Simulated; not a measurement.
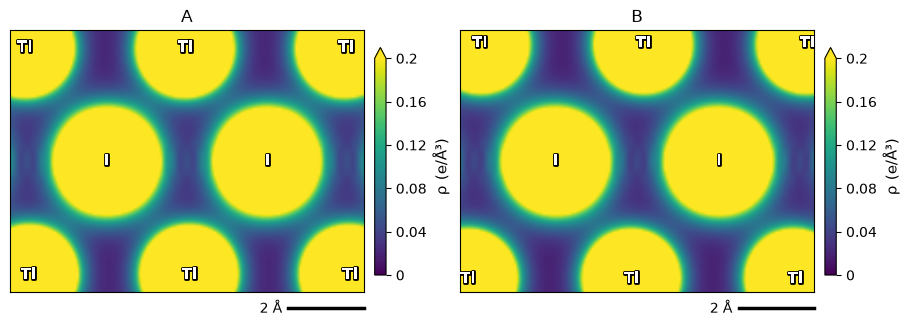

TlI. The valence electron density of two cells that differ in size and shape, on the (101̄) plane of each (indices in the axes of the calculation cell), at one length scale and on one colour scale: B has 40.3 Å³ an atom and A 38.2.

Method: DFT, r2SCAN, plane waves, PAW.

Core electrons are frozen (PAW), and the valence fields are smoothed inside the atomic spheres.

**What changes from the larger cell to the smaller?**

From the larger cell to the smaller, Tl–I goes from 3.70 to 3.65 Å, and the density at its midpoint from 0.08 to 0.09 e/Å³; the pressure goes from −0.9 to 0.0 GPa; the Kohn–Sham gap goes from 2.1 eV to 2.0 eV.

Of two timed runs behind this (r2SCAN single point; inputs of 2 atoms), the shorter took 4.7 s of wall time and the longer 6.5 s, on 4 threads (processor not recorded). The program was a development build.
